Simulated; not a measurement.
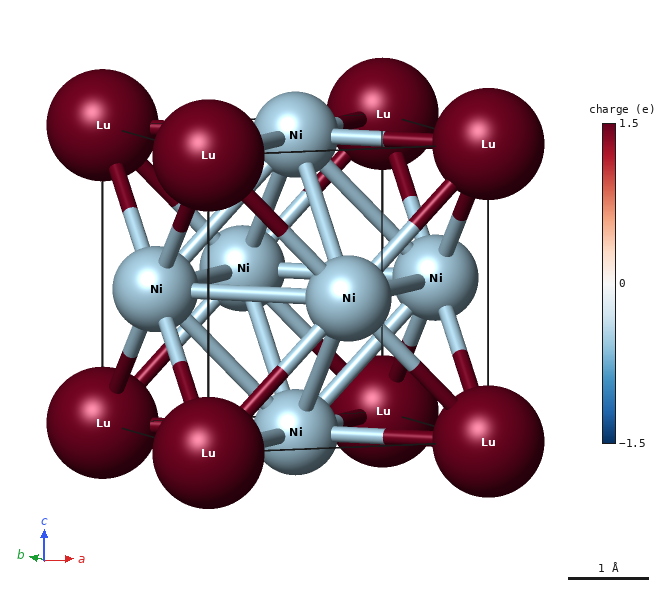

View slightly off an axis, drawn as a ball-and-stick model. Lines trace the edges of the simulation cell. The atoms of this LuNi3 cell are coloured by their Bader charge.

The numbers come from DFT, PAW plane waves, r2SCAN, using a basis cut at 500 eV, a 6×6×6 grid in reciprocal space, Fermi-Dirac smearing of 0.044 eV, collinear spins. The state is ferromagnetic.

### Summarise the charge transfer.

Most positive: Lu; most negative: Ni. Charges: about Lu +1.4 e; Ni -0.5 e.

Shown is a generated cell, made by putting these elements into a known structure type (the compound may or may not exist in this form), as it stood before any relaxation. A calculation with the program used it as input.

The run behind this (4 atoms in its input) needed 1.9 min of wall time on one thread (processor not recorded). The program was a development build.
